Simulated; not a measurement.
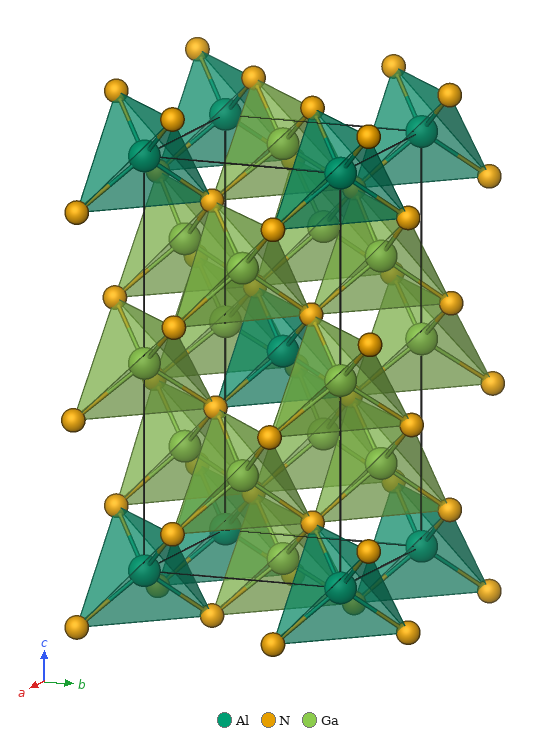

Polyhedral representation of a periodic structure, projected slightly off an axis. The conventional unit cell is outlined; an atom on or near a face, edge or corner is repeated at each equivalent position. Some atoms of the next cells are drawn as well.

AlGa₃N₄, space group I-42m (No. 121), a = 4.466 Å, b = 4.466 Å, c = 8.928 Å, α = 90.00°, β = 90.00°, γ = 90.00°. Starting structure: a structure type filled with these elements by a generator (whether the compound takes this form wasn't checked). Earlier steps of the study, as a rule a relaxation of our own, may have changed the cell and positions, so they can lie some per cent off the listed ones. It was the input of a calculation with the program.

This one geometry was computed with an electronic-structure code (DFT, plane waves, PAW) at five levels of theory: PBE with spin-orbit coupling, PBE0, PBE, r2SCAN and HSE06. It was relaxed beforehand with r2SCAN.

Question: Which level gives the highest pressure at this volume, and what does that say about its equilibrium volume?

Answer: Highest: PBE with spin-orbit coupling (5.8 GPa) and PBE (5.8 GPa), which points to the largest equilibrium volume. Lowest, with the smallest volume: PBE0 (-0.3 GPa), r2SCAN (0.0 GPa) and HSE06 (-0.2 GPa). Levels within 0.5 GPa of each other can't be told apart.

Question: How does the band gap change with the level of theory?

Answer: PBE with spin-orbit coupling: a gap of 2.33 eV, direct; PBE: a gap of 2.34 eV, direct; r2SCAN: a gap of 2.80 eV, direct; HSE06: a gap of 3.62 eV, direct; PBE0: a gap of 4.32 eV, direct.

Question: Collect the results in a table.

Answer:
| level | cutoff (eV) | k-mesh of the run's cell | gap (eV) | pressure (GPa) |
| --- | --- | --- | --- | --- |
| PBE with spin-orbit coupling | 420 | 8×8×8 | 2.33 | 5.8 |
| PBE0 | 420 | 4×4×4 | 4.32 | -0.3 |
| PBE | 420 | 8×8×8 | 2.34 | 5.8 |
| r2SCAN | 500 | 8×8×8 | 2.80 | 0.0 |
| HSE06 | 420 | 4×4×4 | 3.62 | -0.2 |

Gaps are taken on the k-mesh, the band path or extra points of each run.

Time and hardware: 5 timed runs behind this (inputs of 8 atoms) took 3.4 to 35 s of wall time each (median 12 s), on 4 threads of AMD EPYC 9R45 (Zen 5). Among them: PBE band structure, 3.4 s; r2SCAN single point, 5 s; PBE0 single point, 34 s; HSE06 single point, 35 s. Launch command: `dft run input.yaml --threads 4 --pin off --max-ram 6451MiB --backend cpu --events-out ev --progress --plain --runs-dir out`. This isn't a like-for-like benchmark. The hosts were shared, and the program was a development build.
